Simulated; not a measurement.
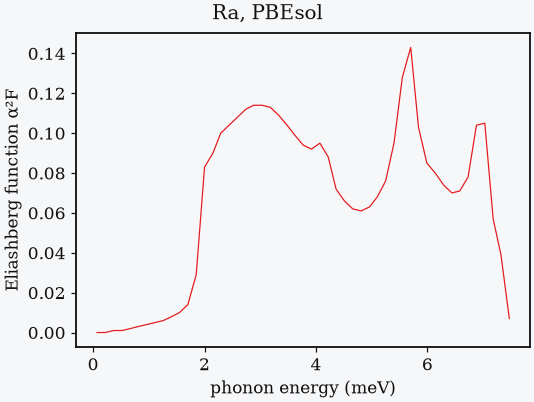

The plot gives the computed Eliashberg function α²F against phonon energy for Ra, space group Im-3m (No. 229).

Starting cell:
```
CELL_PARAMETERS angstrom
-2.53555 2.53555 2.53555
2.53555 -2.53555 2.53555
2.53555 2.53555 -2.53555
ATOMIC_POSITIONS crystal
Ra 0.00000 0.00000 0.00000
```

How it was computed, with an electronic-structure code: plane-wave density functional theory, PAW datasets, Methfessel-Paxton smearing 0.2 eV: Eliashberg function alpha2F from a displaced supercell, averaged over each step of the axis. Level: PBEsol, no spin polarisation.

- PAW set: soft_2
- wave cutoff: 600 eV
- k mesh: 12×12×12
- supercell: (3, 3, 3)
- fine mesh: 24×24×24

Question: Where are the peaks of the Eliashberg function, and where does it end?

Answer: The strongest peak lies near 5.7 meV, with others near 2.9, 4.1 and 7.0 meV; the spectrum ends near 7.5 meV.

Note: no spin-orbit coupling, which matters for these elements; not converged in the fine mesh; small supercell, couplings not converged in it.

Run time: the PBEsol phonon run behind this took 9.6 min of wall time on 8 threads of Arm Neoverse V1, with a peak memory of 13 GiB. The command was `dft run input.yaml --threads 8 --pin off --max-ram 14336MiB --backend cpu --events-out ev --progress --plain --runs-dir out`. The host was shared, and the program was a development build.
